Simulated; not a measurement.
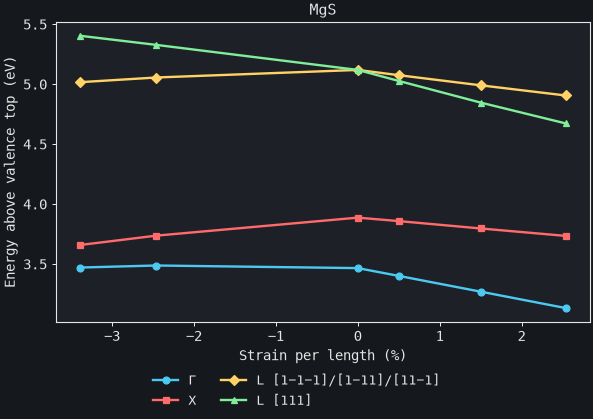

Lowest conduction level at each named k point, counted from the valence-band top at Γ.

System: zincblende MgS, space group F-43m, 2 atoms in the primitive cell, relaxed with r2SCAN; unstrained, cubic a = 5.662 Å. The cell is strained biaxially in the (111) plane; the length along [111] and the atoms are relaxed again with r2SCAN. Points keep the names of the unstrained cell; those that the strain makes unlike carry their directions on the cubic axes x, y, z. PBE, built-in PAW set, no spin polarisation, no spin-orbit coupling, 8×8×8 k mesh, 420 eV cutoff, Fermi-Dirac smearing of 0.02 eV.

### How does the strain split the L points of the conduction band?

Unstrained, the L points are equivalent. At −3.39 % the lowest conduction level is 5.02 eV at L [1−1−1]/[1−11]/[11−1] and 5.40 eV at L [111] above the valence top, a splitting of 0.39 eV, or 114 meV for each 1 % of strain on average.

### Which of these conduction levels is lowest, and does that change?

The lowest is the one at Γ, over the whole range, so among these points the gap stays direct.

The values:
| strain | Γ (eV) | X (eV) | L [1−1−1]/[1−11]/[11−1] (eV) | L [111] (eV) |
| --- | --- | --- | --- | --- |
| −3.39 % | 3.47 | 3.66 | 5.02 | 5.40 |
| −2.46 % | 3.49 | 3.74 | 5.06 | 5.33 |
| 0 % | 3.47 | 3.89 | 5.12 | 5.12 |
| +0.5 % | 3.40 | 3.86 | 5.08 | 5.03 |
| +1.5 % | 3.27 | 3.80 | 4.99 | 4.85 |
| +2.54 % | 3.13 | 3.73 | 4.91 | 4.67 |

The strain splits the threefold valence top at Γ, and levels count from its highest part. LDA, GGA and most meta-GGA functionals understate gaps. The usual form of MgS is rocksalt.

Timing: 6 timed runs behind this (PBE single point; inputs of 2 atoms) took 0.54 to 3.5 s of wall time each (median 1.1 s), on 2 to 4 threads of Intel Xeon Platinum 8488C (Sapphire Rapids), where recorded. Launch command of the longest: `dft run input.yaml --threads 2 --pin off --max-ram 2211MiB --backend cpu --events-out ev --progress --plain --runs-dir out`. Some hosts were shared with other jobs. The program was a development build.
